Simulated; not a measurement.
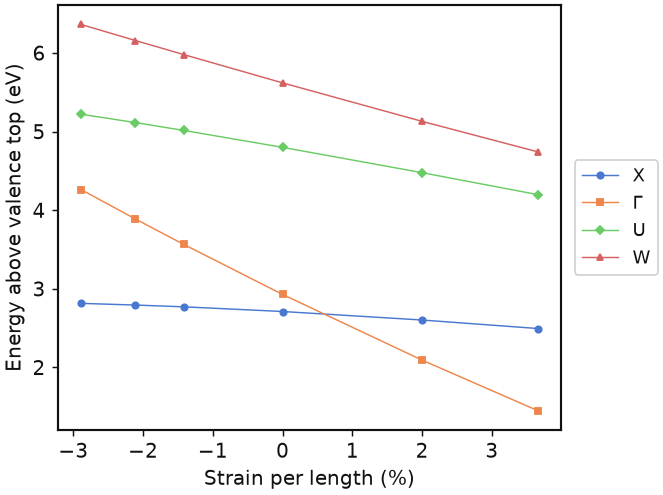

Lowest conduction level at each named k point, counted from the valence-band top at X. The names follow the standardised cell of this lattice; in reduced coordinates of the cell that was run, X is (0.5, 0, 0.5), U is (0.625, 0.25, 0.625) and W is (0.5, 0.25, 0.75).

System: fluorite-type SiO2, space group Fm-3m (No. 225), 3 atoms in the primitive cell, relaxed with r2SCAN; unstrained, cubic a = 4.528 Å. All lengths are scaled by the strain listed; symmetry fixes the atoms. Points keep the names and reduced coordinates of the unstrained primitive cell. Level of theory: r2SCAN, built-in PAW set, no spin polarisation, no spin-orbit coupling, 10×10×10 k mesh, 500 eV cutoff, fixed occupations.

Question: How does each level move from −2.89 % to +3.66 %?

Answer: X falls by 0.32 eV, Γ falls by 2.81 eV, U falls by 1.02 eV and W falls by 1.62 eV.

Question: How fast do the levels move with strain?

Answer: Straight lines through the points have slopes of −49 at X, −429 at Γ, −157 at U and −248 at W (meV for each 1 % of strain). The points bend away from straight lines by up to 0.05 eV, so these are means over the range.

Question: Does the lowest of these conduction levels change place?

Answer: Going by straight lines between the points, the lowest is the one at X up to about +0.6 % and the one at Γ beyond. With the valence top at X, the lowest of these transitions turns from direct to indirect near +0.6 %.

The values:
| strain | X (eV) | Γ (eV) | U (eV) | W (eV) |
| --- | --- | --- | --- | --- |
| −2.89 % | 2.82 | 4.26 | 5.22 | 6.36 |
| −2.11 % | 2.79 | 3.89 | 5.12 | 6.16 |
| −1.42 % | 2.77 | 3.57 | 5.02 | 5.98 |
| 0 % | 2.71 | 2.93 | 4.80 | 5.62 |
| +2 % | 2.60 | 2.09 | 4.48 | 5.13 |
| +3.66 % | 2.50 | 1.45 | 4.20 | 4.74 |

The PAW data sets were made with another functional. LDA, GGA and most meta-GGA functionals understate gaps. The cell was built by a generator and needn't be a form met in nature. The usual form of SiO2 is α-quartz.

Run times: 6 timed runs behind this (r2SCAN single point; inputs of 3 atoms) took 0.75 to 1.6 s of wall time each (median 1.3 s), on 2 to 4 threads of Arm Neoverse V1 (where recorded). Launch command of the longest: `dft run input.yaml --threads 4 --pin off --max-ram 3686MiB --backend cpu --events-out ev --progress --plain --runs-dir out`. Some hosts were shared with other jobs. The program was a development build.
